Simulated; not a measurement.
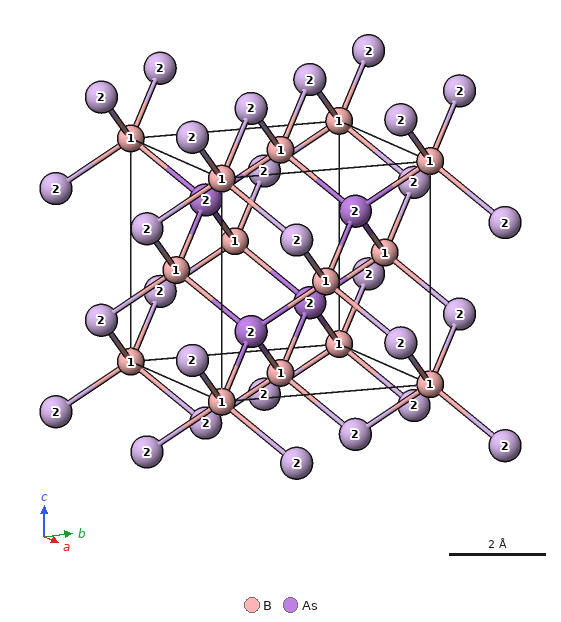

*The structure as given in the input (ball-and-stick view of the cell 4 times as large as that of the calculation, set on its symmetry axes, seen slightly off an axis; neighbours outside the cell are drawn fainter; atoms are numbered from 1 in the order of the input).*

**GW calculation of BAs**

System: BAs (F-43m, 2 atoms in the cell).
Method: DFT, HSE06, plane waves, PAW, no spin polarisation (unnamed code).

The structure was built on a prototype by a generator. The geometry comes from this level: r2SCAN. It belongs to a series of runs on one base structure; here: G0W0 settings. Figures and captions count atoms from 1; the log counts them from 0 in places.

**Log**
```
Engine: dft, aarch64-unknown-linux-gnu
Pseudopotentials: kind: paw
Pseudopotential: B, paw, valence charge 3, recommended cutoff 420 eV (normal), B.paw
Pseudopotential: As, paw, valence charge 15, recommended cutoff 420 eV (normal), As.paw
Functional definition: HSE06
  parameter a = 0.25
  parameter omega = 0.11/bohr
  exchange = pbe_x - a*pbe_x_sr(omega) + a*exact_x_sr(omega)
  correlation = pbe_c
davidson cushion auto → on  (no smearing: the cushion is to keep the highest requested band from converging to the state above it; pin scf.eigensolver.cushion to override)
Crystal: 2 atoms, lattice volume = 27.368 Å³
Basis set: ecut = 420 eV, 531 PW (Γ)
Bands: 13, of which v1, the nominal top of the filled ones, is band 9 counted from 1 (8 counted from 0)
Symmetry: 24 space group operations
Space group: F-43m (ITA 216), of the structure as read, at distance tolerance 3.0e-5 Å
k-points: 8 of 64 (time reversal used)
Non-local potential: B, projectors of the file, l = 0: 2, l = 1: 2, l = 2: 1
Non-local potential: As, projectors of the file, l = 0: 2, l = 1: 2, l = 2: 3, l = 3: 1
PAW form: soft (Blöchl's): semilocal exchange-correlation on the pseudo side does not see the compensation charge
PAW frozen core: B, regenerated for the run's functional, and the local potential with it (the file was generated under x = pbe(κ = 0.804, μ = 0.2195149727645171), c = pbe(β = 0.06672455060314922))
PAW frozen core: As, regenerated for the run's functional, and the local potential with it (the file was generated under x = pbe(κ = 0.804, μ = 0.2195149727645171), c = pbe(β = 0.06672455060314922))
PAW one-centre angular grid: B, 110 points (default); XC on 64 Gauss nodes
PAW one-centre angular grid: As, 590 points (default); XC on 64 Gauss nodes
Initial density: superposition of atomic densities (neutral atoms: chi_scale 0, normalization atom), corrected by the library's trained network
Initial wavefunctions: pseudopotential atomic-orbital guess
Functional: x = pbe(κ = 0.804, μ = 0.2195149727645171), c = pbe(β = 0.06672455060314922), warm-up for x = pbe(κ = 0.804, μ = 0.2195149727645171) + 0.25 (exact − pbe) at short range (hse, ω = 0.20786987370883472 Å⁻¹), c = pbe(β = 0.06672455060314922); HSE06 as pw.x's `hse` composes it (authors' and Libxc's form: `xc: wpbeh`)
SCF iter   1: F=—  HF=-5011.923515 eV  |F-HF|=—  |Δ(HF+E_count)|=         —  Δρ=2.46e-3  dr2=1.86e-3  ethr=1.77e-3  ⟨swp⟩=5.4  Hψ=445  notcnv=0
preconditioner: auto → none  [insulator: Δε(μ)=1.445 eV  Ē_g=12.284 eV  n_scr=8 (ndim 8)  ℏωp=20.1 eV  f_vac=0.001]
SCF iter   2: F=—  HF=-5011.923317 eV  |F-HF|=—  |Δ(HF+E_count)|=   1.97e-4  Δρ=1.04e-3  dr2=3.03e-4  ethr=1.03e-5  ⟨swp⟩=3.6  Hψ=280  notcnv=0
SCF iter   3: F=-5011.923333 eV  HF=-5011.923359 eV  |F-HF|=2.69e-5  |Δ(HF+E_count)|=   4.21e-5  Δρ=3.43e-4  dr2=3.71e-5  ethr=1.68e-6  ⟨swp⟩=3.0  Hψ=287  notcnv=0
SCF 1 stopped early in 3 iterations: F = -5011.923333 eV  dr2 = 3.71e-5
  greatest PAW one-centre occupation: 0.999 electrons in one spin orbital (limit 2), on the As atom at site 1 (counted from 0), in its partial waves of l = 2
Initial density: handed on by an earlier stage of this run
Initial wavefunctions: those handed on with the density
Functional: x = pbe(κ = 0.804, μ = 0.2195149727645171) + 0.25 (exact − pbe) at short range (hse, ω = 0.20786987370883472 Å⁻¹), c = pbe(β = 0.06672455060314922); HSE06 as pw.x's `hse` composes it (authors' and Libxc's form: `xc: wpbeh`)
Exchange kernel: α = 0.2500, screened, ω = 0.2079 Å⁻¹, Wigner–Seitz truncation, v(0) = 991.2644 eV·Å³, q-mesh 4×4×4, nearest image of the exchange supercell L = 13.53 Å, pair-density grid 15×15×15, without the augmentation charges, whose exchange is taken in its separable form by FFT convolution over the k-point mesh (sized by the pseudopotential files, 20×20×20 at the most), smooth part of the exact exchange by density-matrix convolution
Frozen-core exchange: fock
SCF iter   1: F=—  HF=-5013.326268 eV  |F-HF|=—  |Δ(HF+E_count)|=         —  Δρ=6.48e-3  dr2=5.96e-3  ethr=2.06e-6  ⟨swp⟩=5.9  Hψ=488  notcnv=0
preconditioner: auto → none  [insulator: Δε(μ)=2.076 eV  Ē_g=13.948 eV  n_scr=8 (ndim 8)  ℏωp=20.1 eV  f_vac=0.002]
SCF iter   2: F=—  HF=-5013.319104 eV  |F-HF|=—  |Δ(HF+E_count)|=   7.16e-3  Δρ=3.01e-3  dr2=1.68e-3  ethr=2.06e-6  ⟨swp⟩=4.0  Hψ=412  notcnv=0
SCF iter   3: F=—  HF=-5013.318781 eV  |F-HF|=—  |Δ(HF+E_count)|=   3.23e-4  Δρ=1.27e-3  dr2=3.59e-4  ethr=2.06e-6  ⟨swp⟩=3.0  Hψ=287  notcnv=0
SCF iter   4: F=—  HF=-5013.322461 eV  |F-HF|=—  |Δ(HF+E_count)|=   3.68e-3  Δρ=7.20e-4  dr2=5.23e-5  ethr=8.38e-7  ⟨swp⟩=4.0  Hψ=366  notcnv=0
iter 5 solved again at ethr=2.38e-9 eV; its pass at ethr=2.83e-7 eV (dr2=4.28e-7 eV) is discarded
SCF iter   5: F=-5013.322423 eV  HF=-5013.322423 eV  |F-HF|=1.39e-7  |Δ(HF+E_count)|=   3.74e-5  Δρ=5.15e-5  dr2=1.85e-6  ethr=2.38e-9  ⟨swp⟩=3.0  Hψ=553  notcnv=0
SCF 2 stopped early in 5 iterations: F = -5013.322423 eV  dr2 = 1.85e-6
hybrid outer 1: dexx = +4.259e-3 eV, tail = 5.08e-5 eV
Exchange kernel: α = 0.2500, screened, ω = 0.2079 Å⁻¹, Wigner–Seitz truncation, v(0) = 991.2644 eV·Å³, q-mesh 4×4×4, nearest image of the exchange supercell L = 13.53 Å, pair-density grid 15×15×15, without the augmentation charges, whose exchange is taken in its separable form by FFT convolution over the k-point mesh (sized by the pseudopotential files, 20×20×20 at the most), smooth part of the exact exchange by density-matrix convolution
Frozen-core exchange: fock
SCF iter   1: F=—  HF=-5013.322664 eV  |F-HF|=—  |Δ(HF+E_count)|=         —  Δρ=1.03e-4  dr2=1.88e-6  ethr=1.41e-6  ⟨swp⟩=2.2  Hψ=242  notcnv=0
preconditioner: auto → none  [insulator: Δε(μ)=2.109 eV  Ē_g=13.955 eV  n_scr=8 (ndim 8)  ℏωp=20.1 eV  f_vac=0.003]
iter 2 solved again at ethr=1.40e-10 eV; its pass at ethr=9.18e-9 eV (dr2=2.51e-8 eV) is discarded
SCF iter   2: F=—  HF=-5013.322664 eV  |F-HF|=—  |Δ(HF+E_count)|=   6.75e-8  Δρ=1.36e-5  dr2=1.05e-7  ethr=1.40e-10  ⟨swp⟩=2.1  Hψ=622  notcnv=0
SCF iter   3: F=-5013.322665 eV  HF=-5013.322665 eV  |F-HF|=2.61e-8  |Δ(HF+E_count)|=   7.44e-7  Δρ=1.56e-5  dr2=4.78e-8  ethr=1.39e-10  ⟨swp⟩=3.9  Hψ=363  notcnv=0
SCF 3 converged in 3 iterations: F = -5013.322665 eV  dr2 = 4.78e-8
```

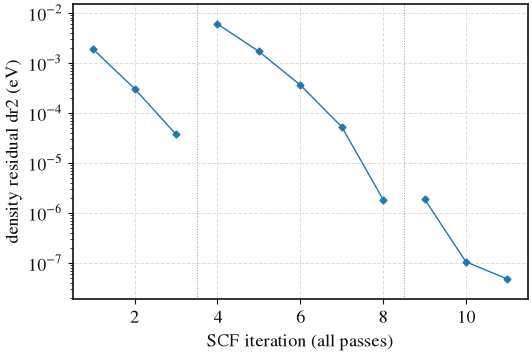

*Convergence of the self-consistent field: density residual dr2 against the SCF iteration. The run starts with a semilocal functional; after that each stretch between dotted lines is one SCF of the hybrid functional between two exact rebuilds of the exchange operator by the outer loop. Early passes are stopped at a loose threshold.*

The passes take 3, 5 and 3 iterations.

```
hybrid outer 2: dexx = +9.399e-7 eV, tail = 1.23e-7 eV, Δε = 2.42e-3 eV (about 2.01e-4 eV left of the loop's levels)
NSCF: frozen V_eff on 8 k-points
Exchange-term sweep: 0 of 8 (spin, k) points
Exchange-term sweep: 1 of 8 (spin, k) points
Exchange-term sweep: 2 of 8 (spin, k) points
Exchange-term sweep: 3 of 8 (spin, k) points
Exchange-term sweep: 4 of 8 (spin, k) points
Exchange-term sweep: 5 of 8 (spin, k) points
Exchange-term sweep: 6 of 8 (spin, k) points
Exchange-term sweep: 7 of 8 (spin, k) points
Exchange-term sweep: 8 of 8 (spin, k) points
G₀W₀ screening: q 1/8
G₀W₀ screening: q 2/8 (q-point 5)
G₀W₀ screening: q 3/8 (q-point 6)
G₀W₀ screening: q 4/8 (q-point 2)
G₀W₀ screening: q 5/8 (q-point 4)
G₀W₀ screening: q 6/8 (q-point 8)
G₀W₀ screening: q 7/8 (q-point 3)
G₀W₀ screening: q 8/8 (q-point 7)
G₀W₀ self-energy: k 1/5
G₀W₀ self-energy: k 2/5
G₀W₀ self-energy: k 3/5
G₀W₀ self-energy: k 4/5
G₀W₀ self-energy: k 5/5
NSCF: frozen V_eff on 1 k-points
hybrid SCF converged: 2 outer / 8 inner (+3 warm-up), last move |dexx| = 9.40e-7 eV, tail = 1.23e-7 eV
Stability not checked: this state was not tested for a lower state beside it, because the functional holds exact exchange (a hybrid, or Hartree-Fock), whose exchange loop this test does not read (fock_operator; see scf.lower_state_search)
Free energy (F): -5013.322665 eV
Frozen-core exchange: fock
Harris-Foulkes:  -5013.322665 eV  (|F-HF|=2.61e-8)
Internal energy: -5013.322665 eV  (E = F + TS)
E sigma→0 (E₀):  -5013.322665 eV
Fermi energy:    10.677863 eV
--- Per-component energies (eV) ---
  E_band       = -257.427410
  E_kinetic    = 151.496103
  E_local      = -1698.031069  (includes V_loc(G=0)·N_el)
  E_nonlocal   = -658.900051
  E_hartree    = 942.905424
  E_xc         = -90.301391
  E_vxc        = -94.683616  (∫ρ·V_xc dr)
  E_exx        = -66.715443  (= α·E_x^exact, valence–valence)
  E_paw        = -1869.658233  (= ΣΔE_a)
  E_vpaw       = 290.310525  (= ΣTr[D̂ρ^β])
  E_aug_tail   = 0.000007  (compensation charges beyond the density's cutoff)
  E_ewald      = -1723.345211
  E_core_change = -0.772800  (= ΣΔE_core)
  E_smearing   = -0.000000  (= −TS)
  E_closure    = -0.000000  (closes the sum)
  Σ components = -5013.322665   (vs F -5013.322665, Δ=-9.09e-13)
--- Band table (eV; the first three rows and the last of 8) ---
  k-point 0: bands = ["-28.5790", "-28.5790", "-28.5790", "-28.5520", "-28.5520", "-6.2062", "10.6779", "10.6779", "10.6779", "14.8165", "14.8165"]
  k-point 1: bands = ["-28.5773", "-28.5754", "-28.5754", "-28.5516", "-28.5516", "-5.1034", "5.3230", "9.4489", "9.4489", "14.6547", "16.2892"]
  k-point 2: bands = ["-28.5756", "-28.5727", "-28.5727", "-28.5500", "-28.5500", "-3.0231", "1.0300", "8.6970", "8.6970", "14.2608", "16.4021"]
  k-point 7: bands = ["-28.5758", "-28.5715", "-28.5634", "-28.5547", "-28.5491", "-1.3445", "1.7354", "4.7497", "5.0688", "16.8748", "17.8389"]
  guard bands above this table: 2 of the run's 13 bands. The solve was not asked for them (output.publish_guard_bands: true or output.eigenvalues: true publishes all)
--- G₀W₀: ω_p = 5.0000 eV, 64 q-points, 60 empty bands' worth ---
  eigenvalues of the whole cell's RPA ε∞ on this k-mesh (on a slab, of 1 + 4πα/V) = 10.6678, 10.6678, 10.6678; static W/v taken at q = 0 is 0.093740
  GN-PPA: 21520/117823 pairs with Re ω̃² < 0 across q-mesh
  bands read: the sum over 69 bands ends inside a degenerate multiplet in 1 slot, whose members it reads at an even weight; the widest, k=3: bands 69 to 70 (counted from 1) at 1/2 each
  gw.qp_kpoints: band_edges: 5 of 8 stored k-points solved, in 1 pass; an edge of the gap read off the rows below is read off those points alone
    valence top: of the k-points left out ik 5 came nearest to being solved in a further pass, in band 9 (counted from 1, as in the quasiparticle table): it holds the edge there only if its correction is more favourable than any solved in that band by at least 2.091 eV; those differ by 0.034 eV
    conduction bottom: of the k-points left out ik 4 came nearest to being solved in a further pass, in band 10 (counted from 1, as in the quasiparticle table): it holds the edge there only if its correction is more favourable than any solved in that band by at least 1.062 eV; those differ by 0.232 eV
    ik  band        ε_KS         Σx   Σc(E_QP)       V_xc       Z   E_QP_lin       E_QP  E_QP is
     0     9     10.6779   -16.8283     1.6263   -15.4130  0.8016    10.8886    10.8889  root
     0    10     14.8165    -8.7343    -4.0687   -13.1432  0.8017    15.1575    15.1567  root
     1     9      9.4489   -16.7647     1.8826   -15.0996  0.7976     9.6662     9.6665  root
     1    10     14.6547    -9.3038    -4.2709   -13.9020  0.7978    14.9827    14.9820  root
     2     9      8.6970   -16.9854     2.1509   -15.0636  0.7937     8.9259     8.9262  root
     2    10     14.2608    -9.5900    -4.2345   -14.1457  0.7986    14.5827    14.5820  root
     3     9      7.7598   -16.6880     2.2955   -14.6119  0.7902     7.9789     7.9793  root
     3    10     13.0709    -8.0385    -3.8452   -12.1273  0.8080    13.3149    13.3146  root
     6     9      6.2322   -16.9902     2.7973   -14.4384  0.7798     6.4772     6.4777  root
     6    10     12.7869    -7.5333    -3.8923   -11.5341  0.8103    12.8954    12.8953  root
```

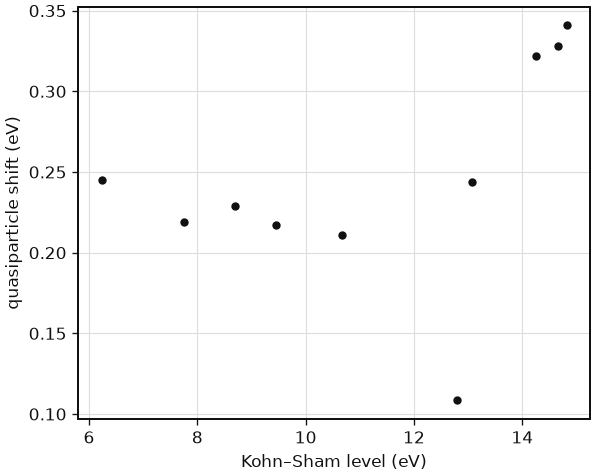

*Quasiparticle corrections (linearised) against the Kohn–Sham levels, for the bands and k-points computed.*

On this mesh the gap goes from 2.11 to 2.01 eV.

The run was set up as follows.

**Input**
```yaml
crystal:
  lattice:
    - [0.0, 2.3918676038, 2.3918676038]
    - [2.3918676038, 0.0, 2.3918676038]
    - [2.3918676038, 2.3918676038, 0.0]
  atoms:
    - { symbol: B, position: [0.0, 0.0, 0.0] }
    - { symbol: As, position: [0.25, 0.25, 0.25] }
kpoints:
  mp_grid: { grid: [4, 4, 4] }
hamiltonian:
  xc: hse06
scf:
  occupations: { method: fixed }
gw:
  n_empty_bands: 60
  ecut_chi: 80
  qp_bands: [v1, c1]
  qp_kpoints: band_edges
  screening: { model: godby_needs }
  plasmon_pole_fit_frequency: 5
```

Command:
```bash
dft run input.yaml --threads 4 --pin off --max-ram 3686MiB --backend cpu --events-out ev --progress --plain --runs-dir out
```

**Results in brief**

```csv
quantity,value
outcome,converged
space group (tolerance 0.01 Å),F-43m (216)
electrons treated,18
free energy,−5013.3227 eV
Fermi energy,10.678 eV
gap on the k-point mesh,2.11 eV
quasiparticle gap on the mesh,2.01 eV
hardware,"4 threads of Arm Neoverse V1, 112 GiB of memory available, shared host"
wall time,9.4 s (CPU time 26 s)
peak memory,0.48 GiB
```

Settings noted for this run: G0W0 settings. The GW levels are not extrapolated in basis or mesh.
